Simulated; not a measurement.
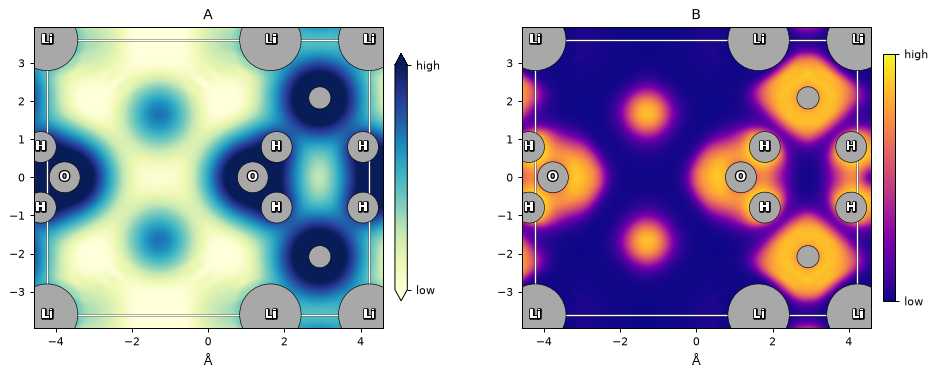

LiH$_{3}$O$_{2}$: 2 fields on the (101̄) plane of the conventional cell, with unlabelled colour scales. Grey discs cover the atomic cores.

Space group C2/m; a cell that goes back to a database of computed crystals (as listed there, or changed since), not necessarily the ambient phase; a generated structure, not necessarily the stable one; changed on purpose from its base cell (volume × 1.10, shape and atoms relaxed); computed pressure about −2 GPa in this cell.

These are results of an electronic-structure code, DFT PBE, scalar-relativistic, plane waves, PAW, not measurements.

### The panels show electron localisation function and valence pseudo-density in some order. Assign them.

Panel A: valence pseudo-density. Panel B: electron localisation function.

Cost: the PBE fixed-volume relaxation behind this (12 atoms in its input) took 17 s of wall time on one thread of AMD EPYC 9R45 (Zen 5), with a peak memory of 0.48 GiB. The host was shared, and the program was a development build.
